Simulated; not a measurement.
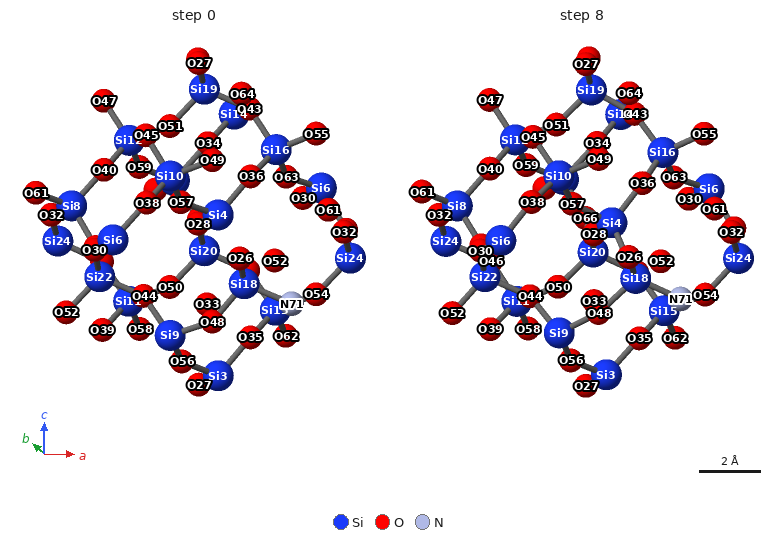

The structure of a defect cell of composition Si24O46N (cell charge −1) before (left) and after (right) a relaxation, at one scale.

A ball-and-stick model of the atoms within 5.8 Å of the atom that moves most (axes of the cell of the calculation (origin shifted)), seen slightly off an axis.

Method: DFT, PBEsol, PAW, plane waves. Settings: plane-wave cutoff 420 eV; k-point mesh 1 × 1 × 1; mesh shifted by (0.25, 0.25, 0.25); collinear spin; atoms relaxed in a fixed cell; force threshold 0.03 eV/Å; at most 80 steps.

> What changed between the two?

An O atom moves most: 0.50 Å roughly along [1 −1 −1]. By element the largest moves are O 0.50 Å, Si 0.42 Å, N 0.30 Å. The cell stays as it was. Among the contacts that change: Si–Si 3.009 → 2.454 Å, O–Si 1.595 → 1.674 Å, O–Si 1.685 → 1.625 Å, N–Si 1.692 → 1.634 Å. New near contacts form, among them: Si–Si (3.01 → 2.45 Å). Bond angles that change, for instance: Si–O–Si 141.6° → 158.0°, Si–O–Si 145.0° → 157.1°, Si–O–Si 140.4° → 150.6°. Over 8 geometry steps the energy falls by 2.697 eV per cell of the calculation. The largest force component goes from 3.3 to 0.021 eV/Å. The program noted that the starting moments weren't kept. Cost: 9.5 s on 1 × NVIDIA GB200 with 8 threads of Arm Neoverse-V2, peak memory 1.8 GiB.

Limits of the set-up: the cell is charged, on a uniform background, and energies carry no finite-size correction.
